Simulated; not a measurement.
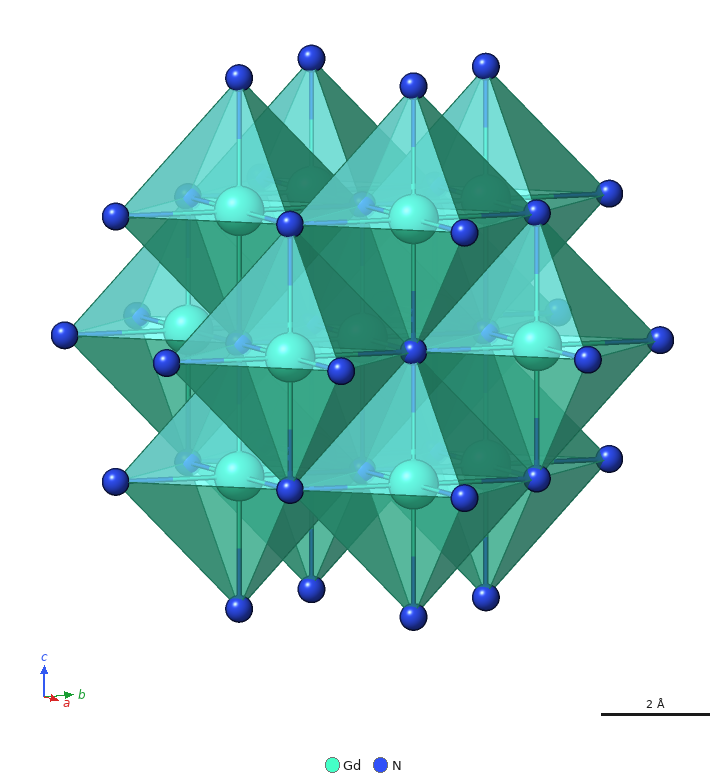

Fig. 1: The structure as given in the input (polyhedral view of the cell 4 times as large as that of the calculation, set on its symmetry axes, seen slightly off an axis; polyhedra are completed across the faces of the cell).

## GdN: density-of-states calculation (part 1 of 2)

System: GdN (2 atoms in the cell).
Method: DFT PBE, spin-orbit coupling, plane waves, PAW.

Figures and captions count atoms from 1; the log counts them from 0 in places.

**Input file**
```yaml
crystal:
  lattice:
    - [0.0, 2.4927984072, 2.4927984072]
    - [2.4927984072, 0.0, 2.4927984072]
    - [2.4927984072, 2.4927984072, 0.0]
  atoms:
    - { symbol: Gd, position: [0.5, 0.5, 0.5], spin: 7.0, spin_axis: [0.0, 0.0, 1.0] }
    - { symbol: "N", position: [0.0, 0.0, 0.0] }
basis:
  ecutwfc: 420
  ecutrho_ratio: 4
kpoints:
  mp_grid: { grid: [12, 12, 12] }
hamiltonian:
  xc: pbe
scf:
  occupations: { method: gaussian, width: 0.05 }
output:
  forces: true
  stress: true
  eigenvalues: true
  populations: true
  hubbard: { sites: [{ species: Gd, l: f }] }
  dos: { projected: true, de: 0.02 }
  write_density: true
  write_potential: true
  elf: true
  volumetric_format: npy
magnetization:
  noncollinear: true
  spin_orbit: true
```

Run on 2 threads of Intel Xeon @ 2.50GHz (Skylake/Cascade Lake), 12 GiB of memory available, shared host.

Launched with:
```bash
dft run input.yaml --threads 2 --pin off --max-ram 3072MiB --backend cpu --events-out ev --progress --plain --runs-dir out
```

**What the program printed**
```
Warning: output.stress: scf.convergence.dr2_threshold = 1e-7 eV (the SCF's general default) is looser than the 2e-10 eV advised for a printed stress (1e-10 eV for each atom of the cell: 2). What an SCF threshold leaves in a stress goes as its square root, and in the free energy as the threshold itself, and one threshold admits the most on a small cell: of the crystals measured, under no hybrid functional and no lock of the moments, on runs that ended without the residual-converged pass, on stresses that held no estimate of that error, the worst erred by over 100 MPa in a component at 1e-7 eV an atom and by under 5 at 1e-10. Set scf.convergence.dr2_threshold to 2e-10 eV or tighter. The threshold is an SCF's pass mark: one that does not reach it within its budget of iterations ends unconverged, or closes short of it on a stop that the run arms, and scf.convergence.dr2_threshold's page says what that costs each kind of run
Gd: projections on atomic orbitals take those of the free atom [Kr 4d10] 4f7 5s2 5p6 5d1 6s2, of charge +0.00 (hamiltonian.pseudopotentials.projection_atoms); the dataset's partial waves leave at most 3.2e-4 of an orbital's norm unspanned inside its sphere
band count auto-derived: 36, from the close of a first SCF at 32 (N_el = 23.0; filled up to band 23; 32 by the electrons, moments and atoms)
Engine: dft, x86_64-unknown-linux-gnu
Pseudopotentials: kind: paw_fr
Pseudopotential: Gd, paw_fr, valence charge 18, recommended cutoff 420 eV (normal), Gd.paw#standard-fr
Pseudopotential: N, paw_fr, valence charge 5, recommended cutoff 420 eV (normal), N.paw#standard-fr
Functional definition: PBE
  parameter kappa = 0.804
  parameter beta = 0.06672455060314922
  exchange = pbe_x(kappa = kappa, mu = beta*pi^2/3)
  correlation = pbe_c(beta = beta)
Crystal: 2 atoms, lattice volume = 30.981 Å³
Basis set: ecut = 420 eV, 609 PW (Γ), exchange–correlation on 48×48×48 points (8 copies of the dense FFT grid, shifted against one another)
Bands: 32, of which v1, the nominal top of the filled ones, is band 23 counted from 1 (22 counted from 0)
Symmetry: 8 space group operations + 8 with time reversal
Magnetic group: BNS 139.537 (UNI 1197), of the structure as read, at distance tolerance 3.1e-5 Å
k-points: 163 of 1728 (time reversal used)
Projection manifold: j_resolved (fully-relativistic pseudo-atomic orbitals)
Non-local potential: Gd, projectors of the file, l = 0: 3, l = 1: 4, l = 2: 4, l = 3: 6
Non-local potential: N, projectors of the file, l = 0: 2, l = 1: 4, l = 2: 2
PAW form: soft (Blöchl's): semilocal exchange-correlation on the pseudo side does not see the compensation charge
PAW one-centre angular grid: Gd, 590 points (default); XC on 64 Gauss nodes
PAW one-centre angular grid: N, 110 points (default); XC on 64 Gauss nodes
Initial density: superposition of atomic densities (chi_scale 0.1, normalization cell, long waves kept (reshape's long-wave potential 0.00 eV rms))
Starting moments: Σ|m| = 7 μB on 1 of 2 sites
Initial wavefunctions: pseudopotential atomic-orbital guess
Functional: x = pbe(κ = 0.804, μ = 0.2195149727645171), c = pbe(β = 0.06672455060314922)
SCF iter   1: F=—  HF=-9726.479632 eV  |F-HF|=—  |Δ(HF+E_count)|=         —  Δρ=5.12e-1  dr2=1.02e0  dr2_m=1.86e1  ethr=3.10e-3  |M|=6.88e0 ∫|m|=7.22e0 μB  |m|>n=0.0e0 m-floor=0.0e0 τ_xc=0.0e0 mc-row=0.0e0  β_m=1.00  ⟨swp⟩=5.8  Hψ=24768  notcnv=0
preconditioner: auto → Kerker (q_TF=auto, 2.596 Å⁻¹)  [metal: Δε(μ)=0.010 eV  Ē_g=10.055 eV  σ=0.050 eV  W_gap=0.11  n_scr=14 (ndim 8)  ℏωp=30.6 eV  f_vac=0.000  D(μ)=0.11/eV (n_scr^D=0)]
spin=Noncollinear: Kerker preconditioning applied to the charge; magnetization (m_x, m_y, m_z) channels mix plain (no charge-response kernel on spin).
SCF iter   2: F=—  HF=-9723.332660 eV  |F-HF|=—  |Δ(HF+E_count)|=    3.15e0  Δρ=4.56e-2  dr2=2.63e-1  dr2_m=1.48e-1  ethr=3.10e-3  |M|=6.90e0 ∫|m|=7.11e0 μB  |m|>n=7.2e-5 m-floor=7.2e-5 τ_xc=8.5e-4 mc-row=7.2e-5  β_m=1.00  ⟨swp⟩=2.7  Hψ=11762  notcnv=0  defer=261
SCF iter   3: F=—  HF=-9726.151155 eV  |F-HF|=—  |Δ(HF+E_count)|=    2.82e0  Δρ=2.33e-2  dr2=1.08e-1  dr2_m=2.44e-3  ethr=1.14e-3  |M|=6.92e0 ∫|m|=7.09e0 μB  |m|>n=0.0e0 m-floor=0.0e0 τ_xc=1.0e-3 mc-row=0.0e0  β_m=1.00  ⟨swp⟩=3.1  Hψ=12006  notcnv=0  defer=259
SCF iter   4: F=—  HF=-9727.885302 eV  |F-HF|=—  |Δ(HF+E_count)|=    1.73e0  Δρ=6.36e-3  dr2=6.61e-3  dr2_m=8.35e-4  ethr=4.68e-4  |M|=6.93e0 ∫|m|=7.11e0 μB  |m|>n=0.0e0 m-floor=0.0e0 τ_xc=1.0e-3 mc-row=0.0e0  β_m=1.00  ⟨swp⟩=3.7  Hψ=11495  notcnv=0  defer=262
SCF iter   5: F=—  HF=-9728.697748 eV  |F-HF|=—  |Δ(HF+E_count)|=   8.12e-1  Δρ=5.32e-3  dr2=3.10e-3  dr2_m=3.41e-4  ethr=2.87e-5  |M|=6.94e0 ∫|m|=7.12e0 μB  |m|>n=0.0e0 m-floor=0.0e0 τ_xc=9.5e-4 mc-row=0.0e0  β_m=1.00  ⟨swp⟩=2.1  Hψ=10014  notcnv=0  defer=262
SCF iter   6: F=—  HF=-9729.103438 eV  |F-HF|=—  |Δ(HF+E_count)|=   4.06e-1  Δρ=4.78e-3  dr2=3.58e-3  dr2_m=5.59e-4  ethr=1.35e-5  |M|=6.94e0 ∫|m|=7.12e0 μB  |m|>n=0.0e0 m-floor=0.0e0 τ_xc=8.8e-4 mc-row=0.0e0  β_m=1.00  ⟨swp⟩=3.0  Hψ=12295  notcnv=0  defer=257
SCF iter   7: F=—  HF=-9729.294426 eV  |F-HF|=—  |Δ(HF+E_count)|=   1.91e-1  Δρ=1.59e-3  dr2=2.02e-4  dr2_m=1.79e-4  ethr=1.35e-5  |M|=6.94e0 ∫|m|=7.13e0 μB  |m|>n=0.0e0 m-floor=0.0e0 τ_xc=8.4e-4 mc-row=0.0e0  β_m=1.00  ⟨swp⟩=3.0  Hψ=11069  notcnv=0  defer=257
SCF iter   8: F=—  HF=-9729.387431 eV  |F-HF|=—  |Δ(HF+E_count)|=   9.30e-2  Δρ=5.06e-4  dr2=1.24e-5  dr2_m=1.85e-5  ethr=8.79e-7  |M|=6.94e0 ∫|m|=7.13e0 μB  |m|>n=0.0e0 m-floor=0.0e0 τ_xc=8.1e-4 mc-row=0.0e0  β_m=1.00  ⟨swp⟩=2.5  Hψ=10077  notcnv=0  defer=257
SCF iter   9: F=—  HF=-9729.435518 eV  |F-HF|=—  |Δ(HF+E_count)|=   4.81e-2  Δρ=3.66e-4  dr2=2.87e-5  dr2_m=9.41e-6  ethr=5.40e-8  |M|=6.95e0 ∫|m|=7.14e0 μB  |m|>n=0.0e0 m-floor=0.0e0 τ_xc=7.8e-4 mc-row=0.0e0  β_m=0.30  ⟨swp⟩=3.0  Hψ=13278  notcnv=0  defer=257
Mixer restart at iter 9: flushing history
spin-set hold released at iteration 9 (site moments contracting): the magnetisation degrees of freedom join the quasi-Newton model from the next iteration; the mixer history was flushed
SCF iter  10: F=—  HF=-9729.459766 eV  |F-HF|=—  |Δ(HF+E_count)|=   2.42e-2  Δρ=4.10e-4  dr2=1.62e-5  dr2_m=1.29e-5  ethr=5.40e-8  |M|=6.95e0 ∫|m|=7.14e0 μB  |m|>n=0.0e0 m-floor=0.0e0 τ_xc=7.6e-4 mc-row=0.0e0  β_m=0.65  ⟨swp⟩=3.3  Hψ=12492  notcnv=0  defer=257
SCF iter  11: F=—  HF=-9729.484359 eV  |F-HF|=—  |Δ(HF+E_count)|=   2.46e-2  Δρ=7.34e-4  dr2=1.47e-4  dr2_m=1.23e-5  ethr=5.40e-8  |M|=6.95e0 ∫|m|=7.14e0 μB  |m|>n=0.0e0 m-floor=0.0e0 τ_xc=7.1e-4 mc-row=0.0e0  β_m=0.63  ⟨swp⟩=3.0  Hψ=14143  notcnv=0  defer=257
SCF iter  12: F=—  HF=-9729.484322 eV  |F-HF|=—  |Δ(HF+E_count)|=   3.73e-5  Δρ=1.80e-4  dr2=8.38e-6  dr2_m=1.36e-6  ethr=5.40e-8  |M|=6.95e0 ∫|m|=7.14e0 μB  |m|>n=0.0e0 m-floor=0.0e0 τ_xc=7.1e-4 mc-row=0.0e0  β_m=0.61  ⟨swp⟩=3.0  Hψ=11051  notcnv=0  defer=257
SCF iter  13: F=—  HF=-9729.484293 eV  |F-HF|=—  |Δ(HF+E_count)|=   2.89e-5  Δρ=8.11e-5  dr2=2.57e-6  dr2_m=4.48e-7  ethr=3.64e-8  |M|=6.95e0 ∫|m|=7.14e0 μB  |m|>n=0.0e0 m-floor=0.0e0 τ_xc=7.1e-4 mc-row=0.0e0  β_m=0.75  ⟨swp⟩=2.0  Hψ=8530  notcnv=0  defer=257
SCF iter  14: F=—  HF=-9729.484292 eV  |F-HF|=—  |Δ(HF+E_count)|=   8.38e-7  Δρ=6.62e-5  dr2=1.36e-6  dr2_m=1.25e-7  ethr=1.12e-8  |M|=6.95e0 ∫|m|=7.14e0 μB  |m|>n=0.0e0 m-floor=0.0e0 τ_xc=7.1e-4 mc-row=0.0e0  β_m=0.68  ⟨swp⟩=2.0  Hψ=8555  notcnv=0  defer=257
SCF iter  15: F=-9729.484292 eV  HF=-9729.484292 eV  |F-HF|=2.95e-8  |Δ(HF+E_count)|=   2.40e-7  Δρ=1.67e-5  dr2=9.17e-8  dr2_m=1.49e-8  ethr=4.35e-10  |M|=6.95e0 ∫|m|=7.14e0 μB  |m|>n=0.0e0 m-floor=0.0e0 τ_xc=7.1e-4 mc-row=0.0e0  ⟨swp⟩=11.8  Hψ=27967  notcnv=0
SCF 1, on 32 bands, converged in 15 iterations: F = -9729.484292 eV; the run's SCF on all bands comes behind
  greatest PAW one-centre occupation: 0.988 electrons in one spin orbital (limit 2), on the Gd atom at site 0 (counted from 0), in its partial waves of l = 0
The result of the SCF on 32 bands, without a stress, told ahead of the SCF on all bands, whose result is the run's:
SCF converged after 15 iterations
Magnetization: |M| = 6.9483 μB,  M = (+0.0000, +0.0000, +6.9483) μB
Absolute magnetization: 7.1439 μB (∫|m|, with the PAW one-centre terms)
  site 0: m = (+0.0000, +0.0000, +6.8124) μB, |m| = 6.8124 μB  (R = 1.03 Å)
  site 1: m = (-0.0000, +0.0000, -0.0953) μB, |m| = 0.0953 μB  (R = 1.03 Å)
Free energy (F): -9729.484292 eV
Harris-Foulkes:  -9729.484292 eV  (|F-HF|=2.95e-8)
Internal energy: -9729.484158 eV  (E = F + TS)
E sigma→0 (E₀):  -9729.484225 eV
Entropy (-TS):   -0.000134 eV (-0.067 meV/atom)
Fermi energy:    14.587405 eV
--- Per-component energies (eV) ---
  E_band       = 70.100896
  E_kinetic    = 535.955224
  E_local      = -1900.679850  (includes V_loc(G=0)·N_el)
  E_nonlocal   = 330.637718
  E_hartree    = 778.744046
  E_xc         = -295.763242
  E_vxc        = -332.522955  (∫ρ·V_xc dr)
  E_paw        = -6584.342304  (= ΣΔE_a)
  E_vpaw       = -120.786630  (= ΣTr[D̂ρ^β])
  E_aug_tail   = 0.000092  (compensation charges beyond the density's cutoff)
  E_ewald      = -2594.035842
  E_smearing   = -0.000134  (= −TS)
  E_closure    = 0.000000  (closes the sum)
  Σ components = -9729.484292   (vs F -9729.484292, Δ=0.00e0)
--- Forces (eV/Å), atoms counted from 1 ---
  atom   1  Gd     0.00000000     0.00000000     0.00000000
  atom   2  N      0.00000000     0.00000000     0.00000000
  max |Σ_I F_I| component: 8.96e-19 eV/Å
--- Band table (eV; the first three rows and the last of 163) ---
  k-point 0: bands = ["-29.1401", "-26.1333", "-8.8128", "-8.0764", "-4.9185", "-3.8779", "-3.2496", "-2.7385", "1.4642", "1.4796", "10.8751", "11.0665", "11.1190", "11.1371", "11.5118", "11.6330", "11.6541", "13.6209", "13.6450", "13.6656", "14.7955", "14.7968", "14.8072", "16.1878", "16.6792", "16.8002", "16.8527", "16.9404", "16.9900", "17.0522", "17.3426", "17.4122"]
  k-point 1: bands = ["-29.1339", "-26.1253", "-8.8362", "-8.1018", "-4.9620", "-3.9297", "-3.3098", "-2.7963", "1.5926", "1.6397", "10.8732", "11.0628", "11.1178", "11.1398", "11.5039", "11.6282", "11.6462", "13.3471", "13.4990", "13.5230", "14.2861", "14.4898", "14.4961", "16.1598", "16.6259", "16.7440", "16.8236", "17.0867", "17.1307", "17.1795", "17.2306", "17.2367"]
```
